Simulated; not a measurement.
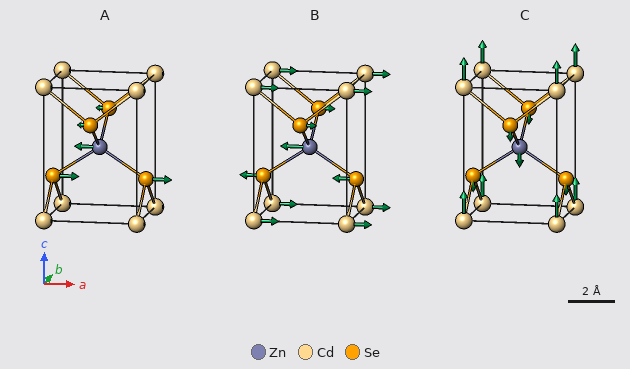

Three optical modes of solid ZnCdSe₂ (a generated structure) at the zone centre, in no order (one member of each degenerate set). Displacements are drawn as green arrows; their common scale and sign are arbitrary. Style: ball-and-stick. Shown: the cell of the calculation, slightly off an axis.

Method: DFT PBE, scalar-relativistic, plane waves, PAW. (plane-wave cutoff 420 eV; k-point mesh 6 × 6 × 6; occupations fixed; no spin polarisation)

Frequencies are those without the non-analytic (LO–TO) term.

Q: Order them from the lowest to the highest frequency (imaginary ones first).

A: B (53 cm⁻¹), C (155 cm⁻¹), A (185 cm⁻¹). B, E: All motion is along a; it mainly bends the Se–Zn, Cd–Se bonds; the kinetic energy is shared as Cd 36 %, Zn 33 %, Se 31 %. C, B₂: The Cd sublattice moves against the Zn and Se sublattices, along c; the kinetic energy is shared as Cd 66 %, Se 19 %, Zn 15 %. A, E: All motion is along a; it stretches short Se–Zn bonds (2.50 Å); the kinetic energy is shared as Se 59 %, Zn 40 %, Cd 1 %.

The PBE phonon run behind this took 21 min (wall time) on one thread of Intel Xeon at 2.7 GHz, with a peak memory of 1.9 GiB. The command was `dft run input.yaml --threads 1 --pin off --max-ram 2560MiB --backend cpu --events-out ev --progress --plain --runs-dir out`. The host was shared, so the time is rough. The program was a development build.
